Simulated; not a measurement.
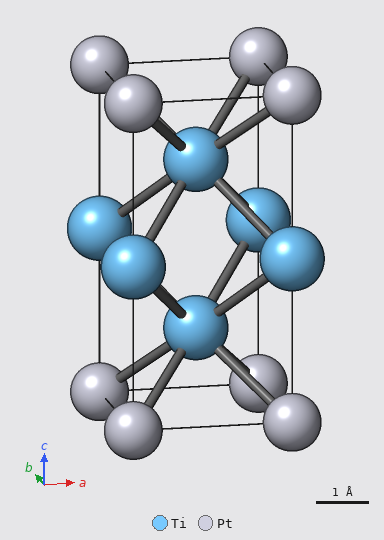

Drawn in the ball-and-stick manner and seen slightly off an axis. One conventional unit cell is framed, with atoms on its boundary repeated. Cell: a = 3.16 Å, b = 3.16 Å, c = 6.56 Å, α = 90.00°, β = 90.00°, γ = 90.00°.

It derives from a structure type filled with these elements by a generator (whether the compound takes this form wasn't checked). Earlier steps of the study may have refined or changed the cell and positions. The program was used for an electronic-structure calculation on it.

Summary of the structure:

Formula: Ti₃Pt. The atoms follow space group P4/mmm (No. 123); the Bravais lattice is primitive tetragonal. There are 4 atoms in the cell: 3 Ti, 1 Pt. Taking every contact within bonding distance, one finds Ti 8 and Pt 8. Some metal-metal contacts may not be counted.

Calculation details: DFT PBE, scalar-relativistic, plane waves, PAW; an energy cutoff of 420 eV, Brillouin-zone sampling on a 14×14×8 mesh, Gaussian smearing of 0.1 eV, no spin polarisation.

Is the electronic structure metallic or gapped?

No gap: in this calculation bands cross the Fermi level.

How charged are the atoms, by the Bader scheme?

Ti +0.27 to +0.70 e; Pt -1.67 e.

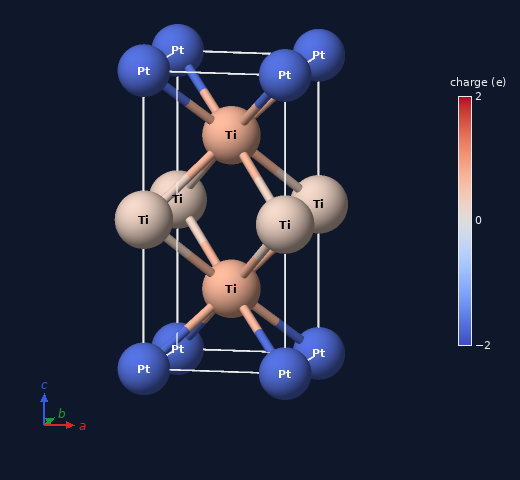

The atoms coloured by those charges. The run's cell of 4 atoms is drawn.

Can this geometry be taken as optimised?

Yes. All forces vanish to within 0.01 eV/Å. The pressure is 0.0 GPa, close to zero.

Run time: the PBE single point behind this (4 atoms in its input) took 44 s (wall time) on one thread of Intel Xeon 6975P-C (Granite Rapids), with a peak memory of 0.74 GiB. The command was `dft run input.yaml --threads 1 --pin off --max-ram 2560MiB --backend cpu --events-out ev --progress --plain --runs-dir out`. The host was shared, so the time is rough. The program was a development build.
